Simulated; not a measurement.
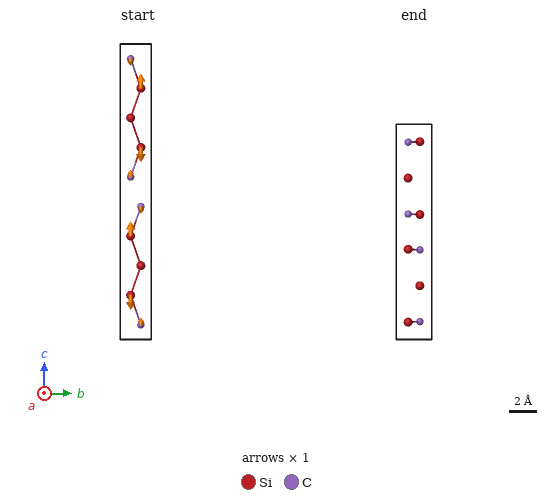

The structure of a crystal of Si$_{3}$C$_{2}$ (a generated structure, set up in P6_3/mmc) (coarse preliminary run) before (left) and after (right) a relaxation, at one scale. The orange arrows give the displacements (the part carried along by the change of the cell is left out), at their true length.

A ball-and-stick model of the cell of the calculation, seen along the a axis.

Level of theory: DFT PBE, scalar-relativistic, plane waves, PAW. Settings: plane-wave cutoff 420 eV; k-point mesh 6 × 6 × 1; occupations gaussian; smearing width 0.1 eV; no spin polarisation; cell and atoms relaxed; force threshold 0.04 eV/Å; at most 70 steps.

Question: Summarise the run.

Answer: The largest moves relative to the cell, 1.13 Å, are those of Si atoms. By element the largest moves are Si 1.13 Å, C 0.55 Å. Cell: a = b 2.704 → 3.099 Å (+14.6 %), c 22.494 → 16.382 Å (−27.2 %). Volume −4.4 %. Among the contacts that change: C–Si 2.738 → 1.790 Å, Si–Si 2.738 → 3.299 Å, Si–Si 2.704 → 3.099 Å. The space group stays P6_3/mmc (No. 194). Over 15 accepted moves (17 points after the start) the energy falls by 1944 meV per atom. Largest force component: 1.3 eV/Å at the start, 0.0031 eV/Å at the end. The pressure goes from −12.91 to 0.01 GPa. The SCF was repeated twice at an unchanged geometry on a basis and grid sized afresh for the cell, which shifted the energy by 8.4 meV per atom at most. Cost: 58 s on 1 thread of Intel(R) Xeon(R) Processor @ 2.70GHz (shared host), peak memory 0.42 GiB.

Limits of the set-up: the k-point mesh may be coarse for a cell with partly filled bands.
